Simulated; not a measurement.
System: CrIr₃.

```xyz
8
Lattice="4.8640 0.0000 0.0000 0.0000 4.8640 0.0000 0.0000 0.0000 4.8640" Properties=species:S:1:pos:R:3 pbc="T T T"
Cr    0.0000    0.0000    0.0000
Cr    2.4320    2.4320    2.4320
Ir    0.0000    2.4320    1.2160
Ir    0.0000    2.4320    3.6480
Ir    1.2160    0.0000    2.4320
Ir    3.6480    0.0000    2.4320
Ir    2.4320    3.6480    0.0000
Ir    2.4320    1.2160    0.0000
```

Space group Pm-3n; started from the A15_223 prototype, which need not be the ambient phase; computed without spin polarisation.

The calculation used DFT PBE, scalar-relativistic, plane waves, PAW.

Q: What can the converged valence pseudo-density and electron localisation function tell about the bonding?

A: Ir–Ir (2.43 Å): the density is about 0.73 e/Å³ at the midpoint; the ELF is about 0.35 at the midpoint.
Cr–Ir (2.72 Å): ρ at the midpoint is about 0.36 e/Å³; the ELF is about 0.40 at the midpoint.

Q: Metal or insulator at this level of theory?

A: It has no gap at the Fermi level in this calculation.

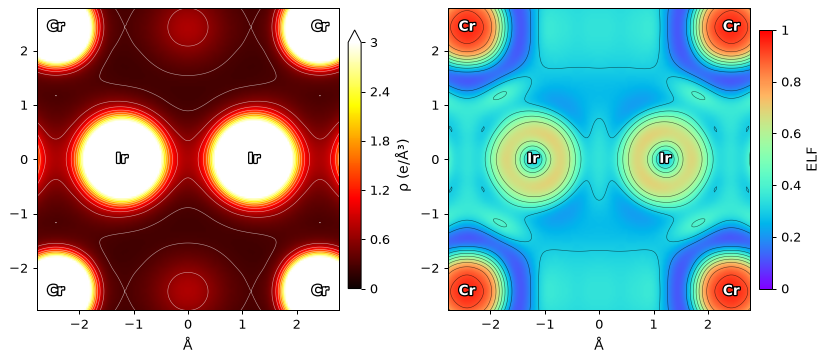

Computed valence pseudo-density and electron localisation function on the (001) plane of the conventional cell, in this order. 

Cost: the PBE cell relaxation behind this (8 atoms in its input) took 97 s (wall time) on one thread of Arm Neoverse V1, with a peak memory of 0.54 GiB. The command was `dft run input.yaml --threads 1 --pin off --max-ram 2560MiB --backend cpu --events-out ev --progress --plain --runs-dir out`. The host was shared with other jobs. The program was a development build.
